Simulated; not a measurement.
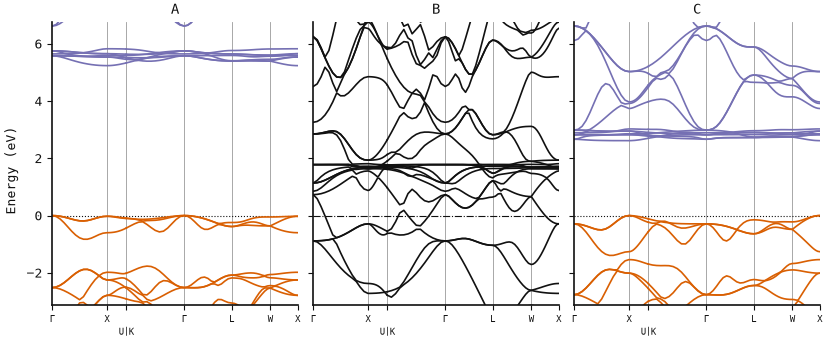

Band structures of three compounds with space group Fm-3m and 4 atoms in the cell that differ in one element, each in its own cell. Zero is the valence-band top, or the Fermi level for a metal. Level of theory: DFT PBEsol, scalar-relativistic, plane waves, PAW, no spin polarisation.

Which panel is which compound? They are LaF₃, LaMg₃ and LaCl₃.

Answer. A is LaF₃; B is LaMg₃; C is LaCl₃. Gaps along the path: LaF₃ 5.24 eV, at 12.0 Å³ per atom; LaMg₃ no gap (a metal), at 25.6 Å³ per atom; LaCl₃ 2.62 eV (direct), at 21.4 Å³ per atom.

LaF₃ and LaCl₃: the structure was built from a prototype or by substitution, so it need not be a known phase.

Time and hardware: 3 timed runs behind this (PBEsol single point; inputs of 4 atoms) took 5.8 to 12 s of wall time each, on 4 threads (processor not recorded). The program was a development build.
